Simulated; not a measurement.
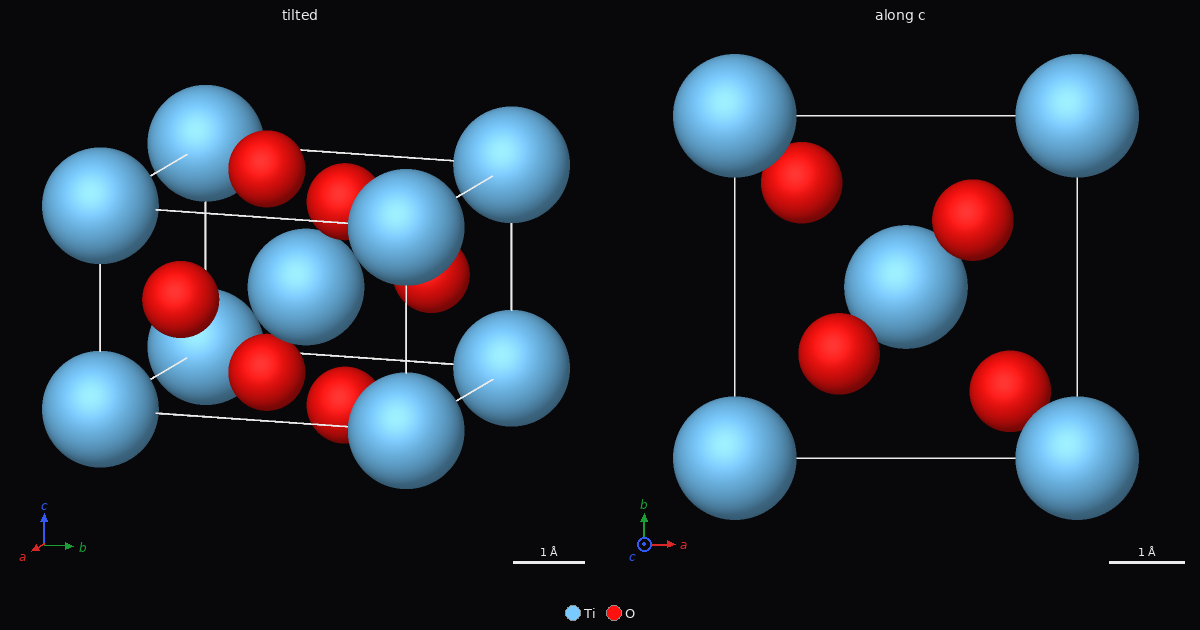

Figure: spheres-only view slightly off an axis and along the c axis. The parallelepiped is the conventional unit cell.

TiO2, rutile, space group P4_2/mnm (No. 136), a = 4.597 Å, b = 4.597 Å, c = 2.953 Å, α = 90.00°, β = 90.00°, γ = 90.00°. Provenance: a structure type filled with these elements by a generator (whether the compound takes this form wasn't checked). Earlier steps of the study may have refined or changed the cell and positions. It went into a calculation with the program.

This one geometry was computed with an electronic-structure code (DFT, plane waves, PAW) at six levels of theory: LDA, PBE0, HSE06, r2SCAN, PBE and dielectric-dependent PBE0 (fraction 1/eps_inf of PBE). It was relaxed beforehand with r2SCAN.

Question: Which level gives the highest pressure at this volume, and what does that say about its equilibrium volume?

Answer: Highest: PBE (5.2 GPa), which points to the largest equilibrium volume. Lowest, with the smallest volume: LDA (-8.1 GPa). Levels within 0.5 GPa of each other can't be told apart.

Question: How does the band gap change with the level of theory?

Answer: LDA: a gap of 1.80 eV, direct; PBE: a gap of 1.89 eV, direct; r2SCAN: a gap of 2.22 eV, direct; dielectric-dependent PBE0 (fraction 1/eps_inf of PBE): a gap of 3.00 eV, direct; HSE06: a gap of 3.38 eV, direct; PBE0: a gap of 4.14 eV, direct.

Question: Collect the results in a table.

Answer:
| level | cutoff (eV) | k-mesh of the run's cell | gap (eV) | pressure (GPa) |
| --- | --- | --- | --- | --- |
| LDA | 420 | 6×6×8 | 1.80 | -8.1 |
| PBE0 | 420 | 4×4×6 | 4.14 | -2.9 |
| HSE06 | 420 | 4×4×6 | 3.38 | -2.8 |
| r2SCAN | 500 | 6×6×8 | 2.22 | 0.0 |
| PBE | 420 | 6×6×8 | 1.89 | 5.2 |
| dielectric-dependent PBE0 (fraction 1/eps_inf of PBE) | 420 | 4×4×6 | 3.00 | 0.9 |

Gaps are taken on the k-mesh, the band path or extra points of each run.

Run times: 6 timed runs behind this (inputs of 6 atoms) took 1.8 to 70 s of wall time each (median 26 s), on 4 threads of Arm Neoverse V1. For example: LDA single point, 1.8 s; PBE band structure, 2.4 s; r2SCAN single point, 4.6 s; HSE06 single point, 47 s; PBE0 single point, 48 s. Launch command: `dft run input.yaml --threads 4 --pin off --max-ram 7372MiB --backend cpu --events-out ev --progress --plain --runs-dir out`. The times give a sense of scale, and aren't a controlled comparison. The hosts were shared with other jobs. The program was a development build.
